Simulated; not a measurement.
System: C₃N₄, space group P6_3/m (No. 176) (cell built by us, not taken from a database).

The given structure:
```yaml
crystal:
  lattice:
    - [6.41119, 0.00000, 0.00000]
    - [-3.20560, 5.55225, 0.00000]
    - [0.00000, 0.00000, 2.40680]
  atoms:
    - { symbol: C, position: [0.22721, 0.82183, 0.75000] }
    - { symbol: C, position: [0.40538, 0.22721, 0.25000] }
    - { symbol: C, position: [0.82183, 0.59462, 0.25000] }
    - { symbol: C, position: [0.17817, 0.40538, 0.75000] }
    - { symbol: C, position: [0.59462, 0.77279, 0.75000] }
    - { symbol: C, position: [0.77279, 0.17817, 0.25000] }
    - { symbol: N, position: [0.33333, 0.66667, 0.75000] }
    - { symbol: N, position: [0.66667, 0.33333, 0.25000] }
    - { symbol: N, position: [0.96706, 0.66983, 0.75000] }
    - { symbol: N, position: [0.29723, 0.96706, 0.25000] }
    - { symbol: N, position: [0.66983, 0.70277, 0.25000] }
    - { symbol: N, position: [0.33017, 0.29723, 0.75000] }
    - { symbol: N, position: [0.03294, 0.33017, 0.25000] }
    - { symbol: N, position: [0.70277, 0.03294, 0.75000] }
```

Computed with an electronic-structure code: Born effective charges by linear response at the zone centre, in units of the proton charge, Cartesian axes of the given cell; DFT, PBEsol, plane waves, PAW. Level: PBEsol, no spin polarisation.

periodic directions 3; potentials PAW; wave cutoff 420 eV; k mesh 6×6×8.

Predict the mean Born effective charge of each atom. The cases: C 1; C 2; C 3; C 4; C 5; C 6; N 1; N 2; N 3; N 4; N 5; N 6; N 7; N 8.

C 1, C 2, C 3, C 4, C 5 and C 6 share the largest size, 2.29 e, and the charges add up to 0.00 e. N 1 and N 2 are equally anisotropic; for N 1: its diagonal components run from −2.22 to −1.08 e.

```
atom  mean Born effective charge (e)  Born charge xx (e)  Born charge zz (e)
 C 1                            2.29               2.729               2.008
 C 2                            2.29               2.262               2.008
 C 3                            2.29               2.312               2.008
 C 4                            2.29               2.312               2.008
 C 5                            2.29               2.262               2.008
 C 6                            2.29               2.729               2.008
 N 1                           -1.84              -2.219              -1.078
 N 2                           -1.84              -2.219              -1.078
 N 3                           -1.68              -1.887              -1.649
 N 4                           -1.68              -1.144              -1.649
 N 5                           -1.68              -2.053              -1.649
 N 6                           -1.68              -2.053              -1.649
 N 7                           -1.68              -1.887              -1.649
 N 8                           -1.68              -1.144              -1.649
```

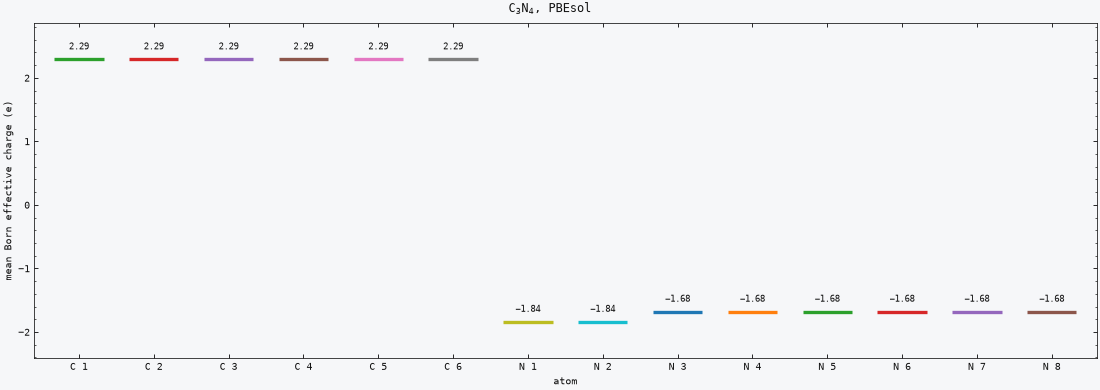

Keep in mind: empty bands loosely converged; reference bands not vouched for.

Time and hardware: the PBEsol phonon run behind this took 1.8 min of wall time on one NVIDIA H100 GPU, with 2 threads of AMD EPYC 7R13 (Zen 3). The host was shared, and the program was a development build.
